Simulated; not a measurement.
**Single-point calculation of Pb (part 1 of 2)**

The run: single-point calculation of Pb (slab, 5 atoms in the cell). Method and program: DFT, PBE, all-electron LAPW, scalar-relativistic, no spin polarisation.

Figures and captions count atoms from 1; the log counts them from 0 in places.

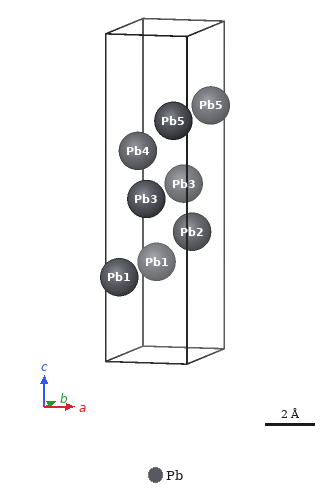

Figure 1. The input geometry (spheres-only view of the cell of the calculation, with the vacuum cut short, seen slightly off an axis; atoms are numbered from 1 in the order of the input). An atom can appear more than once, as a periodic image.

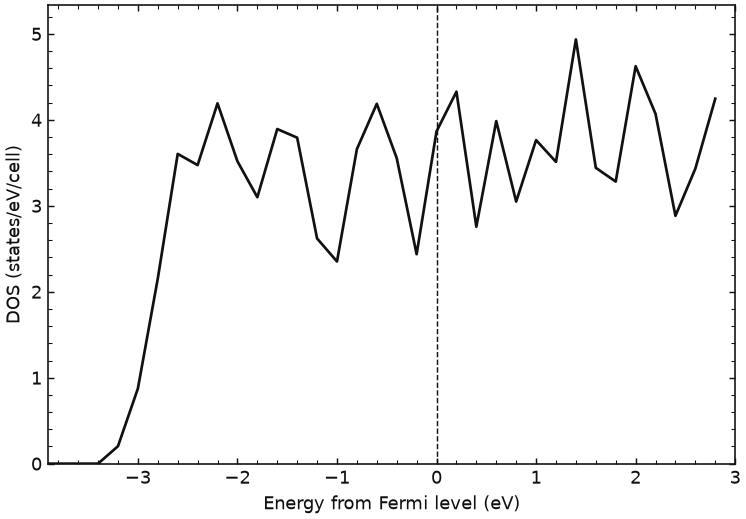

Figure 2. Density of states, with energies from the Fermi level. There are states at the Fermi level: a metal at this level of theory.

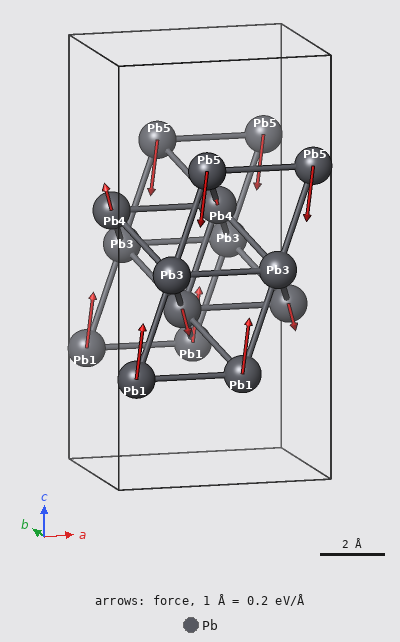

Figure 3. Forces on the atoms as red arrows (ball-and-stick view of the 2 × 1 repeat of the cell, with the vacuum cut short, seen slightly off an axis; atoms are numbered from 1 in the order of the input). The largest act on Pb1, Pb5 (0.36 eV/Å); Pb2, Pb4 (0.19 eV/Å). The geometry is not a stationary point of this energy.

These pictures come from the run below.

### Input
```yaml
crystal:
  lattice:
    - [3.464194446, 0.0, 0.0]
    - [0.0, 5.6570058417, 0.0]
    - [0.0, 0.0, 22.5321]
  atoms:
    - { symbol: Pb, position: [0.166666667, 0.0, 0.3550479608] }
    - { symbol: Pb, position: [0.833333333, 0.5, 0.4275239802] }
    - { symbol: Pb, position: [0.5, 0.0, 0.5] }
    - { symbol: Pb, position: [0.166666667, 0.5, 0.5724760198] }
    - { symbol: Pb, position: [0.833333333, 0.0, 0.6449520392] }
kpoints:
  mp_grid: { grid: [11, 7, 1] }
scf:
  occupations: { method: fermi_dirac, width: 0.05 }
hamiltonian:
  xc: pbe
  pseudopotentials: { kind: all_electron, lapw: { basis_error: 0.001 } }
output:
  forces: true
  stress: true
  eigenvalues: true
  populations: true
  dos: { projected: true, de: 0.2, e_range: [-14, 8] }
efield:
  axis: 3
  amplitude: 0
  dipole_correction: true
```

Run as:
```bash
dft run input.yaml --threads 2 --pin off --max-ram 4096MiB --backend cpu --events-out ev --progress --plain --runs-dir out
```

### The program's output
```
Pb: projections on atomic orbitals take those of the free atom 1s2 2s2 2p6 3s2 3p6 3d10 4s2 4p6 4d10 4f14 5s2 5p6 5d10 6s2 6p2, of charge +0.00 (hamiltonian.pseudopotentials.projection_atoms)
LAPW: plane waves up to 6.448 Å⁻¹, error target 1.0e-3 eV per atom; small_component_spin mean_spin; Pb in spheres of 1.732 Å, 36 of its electrons in bands, Dirac shells [] (how accurate: hamiltonian.pseudopotentials.lapw.basis_error, Limitations)
Engine: dft, x86_64-unknown-linux-gnu
Pseudopotentials: kind: all_electron
Pseudopotential: Pb, LAPW, valence charge 36, lapw/all_electron/scalar/gaussian/Pb, Koelling and Harmon's equation, gaussian nucleus
Functional definition: PBE
  parameter kappa = 0.804
  parameter beta = 0.06672455060314922
  exchange = pbe_x(kappa = kappa, mu = beta*pi^2/3)
  correlation = pbe_c(beta = beta)
Crystal: 5 atoms, lattice volume = 441.561 Å³
Basis set: ecut = 158.39463616638622 eV, 1999 PW (Γ), exchange–correlation at level 2
Bands: 108, of which v1, the nominal top of the filled ones, is band 90 counted from 1 (89 counted from 0)
Symmetry: 2 space group operations
k-points: 24 of 77 (time reversal used)
Non-local potential: Pb, projectors of the file, none
Initial density: superposition of atomic densities (neutral atoms: chi_scale 0, normalization atom)
Initial wavefunctions: plane waves of lowest kinetic energy (no species holds an atomic orbital)
Functional: x = pbe(κ = 0.804, μ = 0.2195149727645171), c = pbe(β = 0.06672455060314922)
iter 1 solved again at ethr=7.94e-4 eV; its pass at ethr=1.00e-1 eV (dr2=1.43e0 eV) is discarded
SCF iter   1: F=—  HF=-2840332.105313 eV  |F-HF|=—  |Δ(HF+E_count)|=         —  Δρ=4.79e-3  dr2=1.43e0  ethr=7.94e-4  p=-0.000 e·Å  D=-4.11e-15 V/Å  ΔV_dip=0.00 eV  dr2_dipole=2.32e-12  V_vac-E_F(+/−)=4.79/4.79 eV  ⟨swp⟩=2.2  Hψ=16018  notcnv=0
efield: sawtooth ramp at fractional position 0.9500 (placed from the atoms, in the widest stretch of the axis that holds none; the zero of the levels goes with the place), width 0.1000; the density the first Hamiltonian is built on has a dipole p = -0.000 e·Å; the dipole correction subtracts the counter field D = -5.92e-14 V/Å, which shifts the + side's vacuum level by +0.00 eV against the − side's; the planar-averaged density in the ramp window peaks in size at 2.8e-6 e/Å³
preconditioner: auto → LDOS  [metal: Δε(μ)=0.010 eV  Ē_g=17.734 eV  σ=0.050 eV  W_gap=0.05  n_scr=106 (ndim 8)  ℏωp=14.8 eV  f_vac=0.605  D(μ)=3.05/eV (n_scr^D=10)  β→1.0]
SCF iter   2: F=—  HF=-2840331.924113 eV  |F-HF|=—  |Δ(HF+E_count)|=   1.81e-1  Δρ=3.08e-3  dr2=3.05e-1  ethr=7.94e-4  p=0.000 e·Å  D=3.94e-7 V/Å  ΔV_dip=-0.00 eV  dr2_dipole=2.48e-11  V_vac-E_F(+/−)=3.52/3.52 eV  ⟨swp⟩=3.1  Hψ=8476  notcnv=0
SCF iter   3: F=—  HF=-2840331.887897 eV  |F-HF|=—  |Δ(HF+E_count)|=   3.62e-2  Δρ=9.54e-4  dr2=5.04e-2  ethr=1.69e-4  p=-0.000 e·Å  D=-3.96e-7 V/Å  ΔV_dip=0.00 eV  dr2_dipole=5.27e-12  V_vac-E_F(+/−)=3.84/3.84 eV  ⟨swp⟩=3.0  Hψ=7788  notcnv=0
iter 4 solved again at ethr=1.01e-6 eV; its pass at ethr=2.80e-5 eV (dr2=1.82e-3 eV) is discarded
SCF iter   4: F=—  HF=-2840331.874343 eV  |F-HF|=—  |Δ(HF+E_count)|=         —  Δρ=2.78e-4  dr2=1.83e-3  ethr=1.01e-6  p=-0.000 e·Å  D=-4.12e-7 V/Å  ΔV_dip=0.00 eV  dr2_dipole=2.38e-12  V_vac-E_F(+/−)=3.71/3.71 eV  ⟨swp⟩=2.0  Hψ=13020  notcnv=0
the basis was enlarged: its passes take 778.4 KiB over the memory plan, 2 of 2 planned eigensolver slots
SCF iter   5: F=—  HF=-2840331.874338 eV  |F-HF|=—  |Δ(HF+E_count)|=   5.52e-6  Δρ=9.11e-5  dr2=1.35e-4  ethr=1.01e-6  p=-0.000 e·Å  D=-2.35e-7 V/Å  ΔV_dip=0.00 eV  dr2_dipole=8.78e-13  V_vac-E_F(+/−)=3.65/3.65 eV  ⟨swp⟩=3.0  Hψ=7844  notcnv=0
SCF iter   6: F=—  HF=-2840331.874341 eV  |F-HF|=—  |Δ(HF+E_count)|=   3.66e-6  Δρ=2.76e-5  dr2=1.22e-5  ethr=7.52e-8  p=-0.000 e·Å  D=-1.42e-7 V/Å  ΔV_dip=0.00 eV  dr2_dipole=9.29e-13  V_vac-E_F(+/−)=3.64/3.64 eV  ⟨swp⟩=3.0  Hψ=7846  notcnv=0
SCF iter   7: F=—  HF=-2840331.874334 eV  |F-HF|=—  |Δ(HF+E_count)|=   7.17e-6  Δρ=1.32e-5  dr2=3.00e-6  ethr=6.80e-9  p=-0.000 e·Å  D=-7.59e-8 V/Å  ΔV_dip=0.00 eV  dr2_dipole=1.21e-13  V_vac-E_F(+/−)=3.63/3.63 eV  ⟨swp⟩=3.0  Hψ=7832  notcnv=0
SCF iter   8: F=—  HF=-2840331.874336 eV  |F-HF|=—  |Δ(HF+E_count)|=   1.39e-6  Δρ=3.98e-6  dr2=1.58e-7  ethr=1.66e-9  p=-0.000 e·Å  D=-3.40e-8 V/Å  ΔV_dip=0.00 eV  dr2_dipole=1.72e-14  V_vac-E_F(+/−)=3.63/3.63 eV  ⟨swp⟩=3.0  Hψ=7901  notcnv=0
SCF iter   9: F=-2840331.874336 eV  HF=-2840331.874336 eV  |F-HF|=8.85e-9  |Δ(HF+E_count)|=   2.34e-7  Δρ=1.06e-6  dr2=1.21e-8  ethr=8.78e-11  p=-0.000 e·Å  D=-1.20e-8 V/Å  ΔV_dip=0.00 eV  dr2_dipole=1.24e-15  V_vac-E_F(+/−)=3.63/3.63 eV  ⟨swp⟩=3.0  Hψ=7960  notcnv=0
SCF 1 converged in 9 iterations: F = -2840331.874336 eV  dr2 = 1.21e-8
SCF converged after 9 iterations
Free energy (F): -2840331.874336 eV
Harris-Foulkes:  -2840331.874336 eV  (|F-HF|=8.85e-9)
Internal energy: -2840331.841672 eV  (E = F + TS)
E sigma→0 (E₀):  -2840331.858004 eV
Entropy (-TS):   -0.032664 eV (-6.533 meV/atom)
Fermi energy:    2.975136 eV
Dipole field:    D = -0.000000 V/Å  (p = -0.000000 e·Å, saw-weighted, corrected)
Work function:   Φ+ = 3.6275 eV   Φ− = 3.6275 eV
Levels:          The Fermi level and band energies are counted from a zero that moves with the ramp; work functions are not
--- Per-component energies (eV) ---
  E_band       = -13254.283801
  E_kinetic    = 3274843.955071
  E_xc         = -52898.529519
  E_efield     = 0.000000  (sawtooth field / dipole correction)
  E_electrostatic = -6062277.267224  (all electrons and nuclei)
  E_smearing   = -0.032664  (= −TS)
  E_closure    = 0.000000  (closes the sum)
  E_atoms      = -2840315.216758  (free atoms, spherical and without spin; not in F)
  Σ components = -2840331.874336   (vs F -2840331.874336, Δ=0.00e0)
  Basis errors (estimates in eV, not in F): energy 3.4e-4 per atom: plane waves 3.3e-4 (1.8e-4 summed), levels above the bands 8.3e-63, relativity 4.4e-8, radial functions 1.7e-5, core shells 1.5e-9; eigenvalues (radial functions only) 3.0e-7; not estimated: angular momenta, meshes, grids; target (lapw.basis_error) 1.0e-3; muffin-tin radii Pb 1.732 Å
--- Forces (eV/Å), atoms counted from 1 ---
  atom   1  Pb     0.04495725     0.00000000     0.36021833
  atom   2  Pb     0.04846630     0.00000000    -0.18074302
  atom   3  Pb    -0.00000000     0.00000000    -0.00000004
  atom   4  Pb    -0.04846630     0.00000000     0.18074299
  atom   5  Pb    -0.04495726     0.00000000    -0.36021829
  max |Σ_I F_I| component: 2.78e-8 eV/Å
--- Stress (GPa, compression-positive) ---
       -0.850229       0.000000      -0.163995
        0.000000      -0.972942       0.000000
       -0.163995       0.000000      -0.638541
  P = ⅓ Tr σ = -0.8206 GPa (-8.206 kbar)
--- Band table (eV; the first three rows and the last of 24) ---
  k-point 0: bands = ["-136.7562", "-136.7562", "-136.6781", "-136.5359", "-136.5359", "-125.8088", "-125.8088", "-125.8078", "-125.8078", "-125.8045", "-125.8045", "-125.7995", "-125.7995", "-125.7990", "-125.7990", "-125.7884", "-125.7884", "-125.7883", "-125.7883", "-125.7202", "-125.7202", "-125.7141", "-125.7134", "-125.7112", "-125.7082", "-125.7080", "-125.5793", "-125.5793", "-125.5791", "-125.5791", "-125.5759", "-125.5759", "-125.5743", "-125.5743", "-125.5730", "-125.5730", "-125.5691", "-125.5691", "-125.5690", "-125.5690", "-78.6189", "-78.6189", "-78.5777", "-78.5777", "-78.5635", "-78.5635", "-78.5242", "-78.5138", "-78.4972", "-78.3784", "-78.3777", "-78.3665", "-78.3664", "-78.3587", "-78.3585", "-14.1870", "-14.1752", "-14.1492", "-14.1132", "-14.0929", "-14.0897", "-14.0707", "-14.0610", "-14.0272", "-14.0234", "-13.9859", "-13.9796", "-13.9739", "-13.9698", "-13.9613", "-13.9398", "-13.9108", "-13.8712", "-13.8539", "-13.8008", "-13.7945", "-13.7793", "-13.7783", "-13.7576", "-13.7303", "-7.9210", "-6.7679", "-5.4052", "-4.5504", "-4.4287", "-0.2404", "1.1930", "1.2489", "1.8765", "3.1199", "3.2456", "4.4365", "5.4753", "5.7416", "6.2928", "6.9859", "7.2953", "7.3029", "7.4492", "7.8296", "8.3108", "8.4015", "8.7338", "9.0870", "9.6660", "9.8939", "10.0153", "10.4920"]
```

Time and hardware: the run behind this (5 atoms in its input) took 64 s (wall time) on 2 threads of Intel Xeon 6975P-C (Granite Rapids), with a peak memory of 1 GiB. The host was shared with other jobs. The program was a development build.
